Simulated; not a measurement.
System: Si (space group Im-3m).

Computed with an electronic-structure code: plane-wave DFT, scalar-relativistic PAW made under PBE with cores redone for the functional, no dispersion; the given relaxed cell is scaled uniformly, energy at zero smearing counts from the unscaled cell, pressure at the given Fermi-Dirac smearing is positive in compression. All runs: no spin polarisation.

- smearing width: 0.1 eV
- k mesh: 16×16×16

Settings that differ: r2SCAN: wave cutoff 500 eV; PBE: wave cutoff 420 eV; V(given) differs: r2SCAN 14.12 Å³/atom, PBE 14.61 Å³/atom.

Describe the result: the pressure against V/V(given), with one curve for each functional. The cases: r2SCAN; PBE.

The fitted equilibrium volumes, smallest first, are r2SCAN 14.14, PBE 14.64 Å³/atom. The fitted bulk moduli, smallest first, are r2SCAN 93.8, PBE 93.9 GPa. For r2SCAN, the pressure falls from 16.66 GPa at V/V(given) 0.88 to −8.09 GPa at 1.12, and changes sign near 1.00. For PBE, the pressure falls from 16.10 GPa at V/V(given) 0.88 to −8.16 GPa at 1.12, and changes sign near 1.00.

r2SCAN:
```
V/V(given)  pressure (GPa)
      0.88           16.66
      0.92            9.81
      0.96            4.40
      1.00            0.15
      1.04           -3.22
      1.08           -5.92
      1.12           -8.09
```

PBE:
```
V/V(given)  pressure (GPa)
      0.88           16.10
      0.92            9.64
      0.96            4.43
      1.00            0.22
      1.04           -3.21
      1.08           -5.96
      1.12           -8.16
```

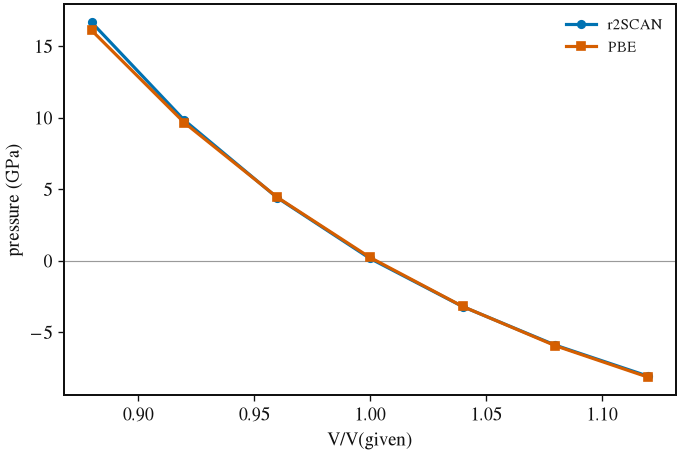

Wall time of the runs: PBE equation of state (7 runs), 1.1 to 2.5 s each; r2SCAN equation of state (7 runs), 2.3 to 5.5 s each. They ran on one thread of Intel Xeon Platinum 8259CL (Skylake/Cascade Lake). Launch command: `dft run input.yaml --threads 1 --pin off --max-ram 3584MiB --backend cpu --events-out ev --progress --plain --runs-dir out`. Each time covers all that its run computed. The hosts were shared, and the program was a development build.
